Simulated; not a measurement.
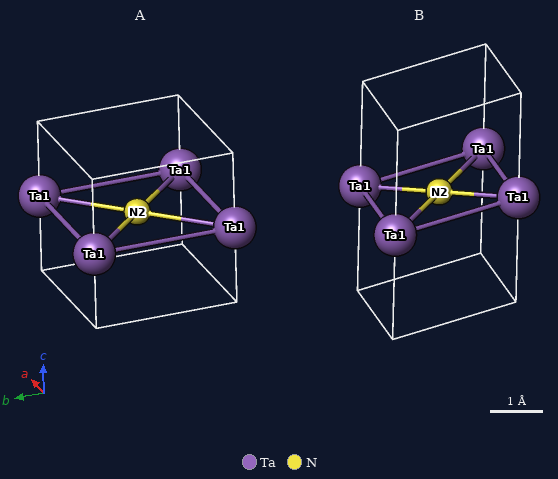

Two geometries of solid TaN (a generated structure, set up in C2/m) (coarse preliminary run), drawn at one scale. One is the start of a relaxation, the other its converged end. Style: ball-and-stick. Shown: the cell of the calculation, from a free direction.

All numbers below come from DFT PBE, scalar-relativistic, plane waves, PAW. Set-up: plane-wave cutoff 420 eV; k-point mesh 6 × 6 × 4; occupations gaussian; smearing width 0.1 eV; no spin polarisation; cell and atoms relaxed; force threshold 0.04 eV/Å; at most 70 steps.

Question: Which of the two is the end point?

Answer: Structure A is the relaxed one. No atom moves by more than 0.005 Å relative to the cell. The volume changes by −14.8 %, with a = b 2.738 → 2.954 Å (+7.9 %), c 4.558 → 3.218 Å (−29.4 %), α 95.1° → 90.0°, β 95.1° → 90.0°, γ 103.0° → 90.0°. Among the contacts that change: Ta1–Ta1 4.558 → 3.218 Å, Ta1–N2 1.705 → 2.088 Å, Ta1–Ta1 (another image) 2.738 → 2.954 Å, Ta1–N2 (another image) 2.143 → 2.090 Å. The space group (tolerance 0.01 Å) goes from C2/m (No. 12) to P4/mmm (No. 123). The energy falls by 2741 meV per atom in 11 accepted moves (13 points after the start). All forces vanish by symmetry, so only the cell relaxes. Pressure: 95.40 GPa at the start and 0.10 GPa at the end. The SCF was repeated twice at an unchanged geometry on a basis and grid sized afresh for the cell, which shifted the energy by 27.0 meV per atom at most.

Limits of the set-up: the k-point mesh may be coarse for a cell with partly filled bands; without a dispersion correction the spacing of layers or molecules that only dispersion holds together is unreliable.

Run time: a run of the PBE cell relaxation behind this (2 atoms in its input) took 22 s (wall time) on one thread of Arm Neoverse V1, with a peak memory of 0.3 GiB. Launch command: `dft run input.yaml --threads 1 --pin off --max-ram 2560MiB --backend cpu --events-out ev --progress --plain --runs-dir out`. The host was shared with other jobs. The program was a development build.
